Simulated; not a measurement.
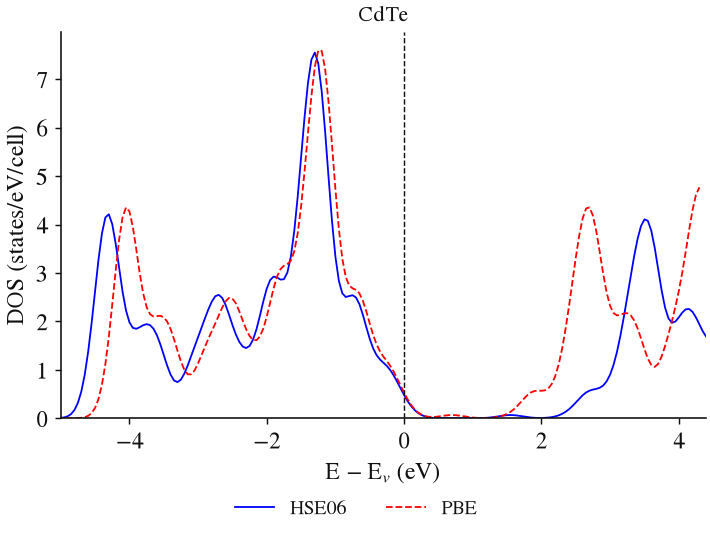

Total densities of states of CdTe, space group P6_3mc, 4 atoms in the cell, wurtzite type, by two methods on the same cell. The curves are built from the levels of the k mesh with Gaussians 0.4 eV wide, which also blur the band edges. Each is counted from its own valence-band top.

Q: How do the methods compare?

A: HSE06 gives a gap of 1.55 eV and PBE gives a gap of 0.70 eV.

Settings. HSE06: DFT, HSE06, plane waves, PAW, no spin polarisation, 6×6×2 k mesh, 420 eV cutoff. PBE: DFT, PBE, plane waves, PAW, no spin polarisation, 6×6×2 k mesh, 420 eV cutoff.

Spin-orbit coupling is left out, which matters for Te.

Timing: of two timed runs behind this (inputs of 4 atoms), the shorter took 5 s of wall time and the longer 84 s, on 4 threads of Arm Neoverse N1. The hosts were shared with other jobs. The program was a development build.
